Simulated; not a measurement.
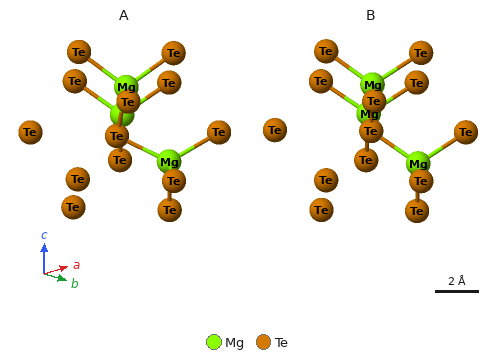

Two geometries of a defect cell of composition Mg$_{31}$Te$_{32}$, drawn at one scale. One is the start of a relaxation, the other its converged end. The picture is a ball-and-stick view of the atoms within 5.0 Å of the atom that moves most (axes of the cell of the calculation (origin shifted)), seen from a free direction.

Level of theory: DFT, PBEsol, PAW, plane waves. (plane-wave cutoff 420 eV; k-point mesh 1 × 1 × 1; mesh shifted by (0.25, 0.25, 0.25); collinear spin; atoms relaxed in a fixed cell; force threshold 0.03 eV/Å; at most 80 steps)

Q: Which of the two is the end point?

A: Structure A is the relaxed one. The largest move is that of a Te atom, 0.42 Å along [−1 −1 −1]. Largest moves by element: Te 0.42 Å, Mg 0.18 Å. The cell doesn't change. Some distances before and after: Mg–Te 2.734 → 2.817 Å, Mg–Te 2.773 → 2.816 Å, Mg–Te 2.741 → 2.774 Å, Mg–Te 2.800 → 2.785 Å. Among the angles between lasting bonds that change: Te–Mg–Te 108.5° → 120.9°, Te–Mg–Te 109.5° → 121.2°, Mg–Te–Mg 110.5° → 100.1°. After 5 geometry steps the energy has fallen by 0.323 eV per cell of the calculation. The largest force component goes from 0.42 to 0.02 eV/Å.

Timing: the PBEsol relaxation behind this (63 atoms in its input) needed 9.9 s of wall time on one NVIDIA GB200 GPU, with 8 threads of Arm Neoverse V2. The command was `dft run in.yaml --threads 8 --pin off --max-ram 118750MiB --runs-dir r --events-out ev --progress --plain --backend cuda --devices 0, --max-vram 170GiB`. The host was shared with other jobs. The program was a development build.
